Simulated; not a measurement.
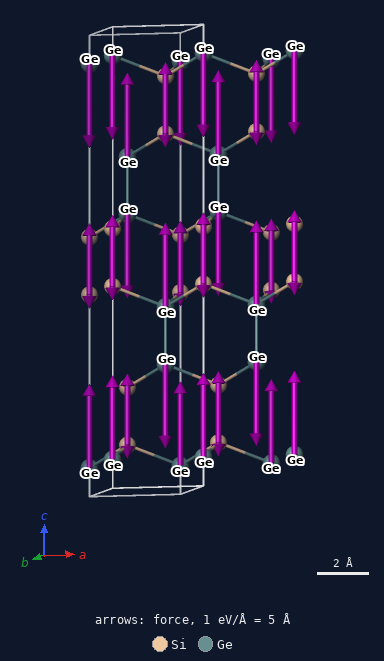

Starting geometry of solid SiGe (a generated structure, set up in R-3m) with the computed forces as purple arrows. Style: ball-and-stick. Shown: the conventional cell (3 times the calculation's cell), repeated 2 × 1 × 1 with one cell outlined, from a free direction. Lengths and directions refer to the drawn axes.

Computed with an electronic-structure code, DFT, PBE, plane waves, PAW.

Input file:
```yaml
crystal:
  lattice:
    - [1.8861071019, 1.088944443, 6.16]
    - [-1.8861071019, 1.088944443, 6.16]
    - [0.0, -2.1778888861, 6.16]
  atoms:
    - { symbol: Si, position: [0.4375, 0.4375, 0.4375] }
    - { symbol: Ge, position: [0.9375, 0.9375, 0.9375] }
    - { symbol: Ge, position: [0.0625, 0.0625, 0.0625] }
    - { symbol: Si, position: [0.5625, 0.5625, 0.5625] }
kpoints:
  mp_grid: { grid: [8, 8, 8] }
hamiltonian:
  xc: pbe
scf:
  occupations: { method: fermi_dirac, width: 0.02 }
relax:
  f_tol: 0.005
  cell: {}
```

Command:
```bash
dft run input.yaml --threads 2 --pin off --max-ram 2211MiB --backend cpu --events-out ev --progress --plain --runs-dir out
```

**What follows when this structure is relaxed?**

It isn't relaxed: the largest force vector, on Ge atoms, is 0.67 eV/Å. The atoms end up moving mostly along the starting forces (cosine between the two patterns 1.00). The energy falls by 131 meV per atom in 5 accepted moves (7 points after the start). The largest force component goes from 0.67 to 0.00047 eV/Å. The pressure goes from 15.07 to 0.00 GPa. The SCF was repeated twice at an unchanged geometry on a basis and grid sized afresh for the cell, which shifted the energy by 1.1 meV per atom at most. The largest moves relative to the cell, 0.034 Å, are those of Ge2 and Ge3. Ge2 goes along −c. By element the largest moves are Ge 0.034 Å, Si 0.031 Å. The volume changes by +15.7 %, with a = b 3.772 → 3.962 Å (+5.0 %), c 18.480 → 19.384 Å (+4.9 %). Among the contacts that change: Ge2–Ge3 2.310 → 2.491 Å, Ge2–Si4 2.310 → 2.425 Å, Si1–Si4 2.310 → 2.362 Å. The space group stays R-3m (No. 166).

Run time: the PBE relaxation behind this (4 atoms in its input) took 26 s (wall time) on 2 threads of Arm Neoverse V1. The host was shared with other jobs. The program was a development build.
